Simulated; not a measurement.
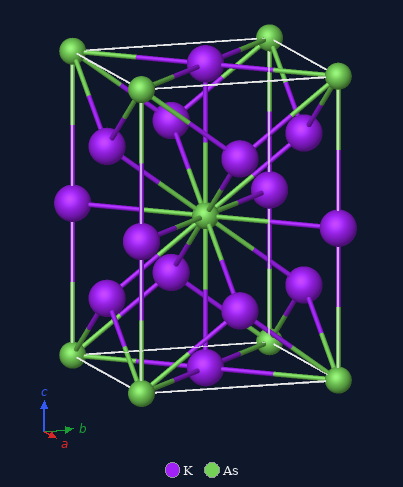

A ball-and-stick rendering, viewed slightly off an axis. Lines trace the edges of the conventional unit cell.

K$_{3}$As, space group I4/mmm (No. 139), a = 5.420 Å, b = 5.420 Å, c = 8.054 Å, α = 90.00°, β = 90.00°, γ = 90.00°. It goes back to a structure type filled with these elements by a generator (whether the compound takes this form wasn't checked). The cell was then strained or its atoms displaced on purpose. A calculation with the program used it as input.

This one geometry was computed with an electronic-structure code (DFT, plane waves, PAW) at three levels of theory: PBE, HSE06 and r2SCAN. It was relaxed with r2SCAN and then strained.

Question: How does the band gap change with the level of theory?

Answer: PBE: a gap of 0.95 eV, indirect; r2SCAN: a gap of 1.50 eV, indirect; HSE06: a gap of 1.64 eV, indirect.

Question: Collect the results in a table.

Answer:
| level | cutoff (eV) | k-mesh of the run's cell | gap (eV) | pressure (GPa) |
| --- | --- | --- | --- | --- |
| PBE | 420 | 6×6×6 | 0.95 | 2.9 |
| HSE06 | 420 | 4×4×4 | 1.64 | 2.5 |
| r2SCAN | 500 | 6×6×6 | 1.50 | 2.1 |

Gaps are taken on the k-mesh, the band path or extra points of each run.

Wall time of the runs with 4 atoms in the input: PBE single point, 1.8 s; r2SCAN single point, 4.5 s; HSE06 single point, 40 s. They ran on 4 threads of Arm Neoverse V1. The times give a sense of scale, and aren't a controlled comparison. The hosts were shared, so the times are rough. The program was a development build.
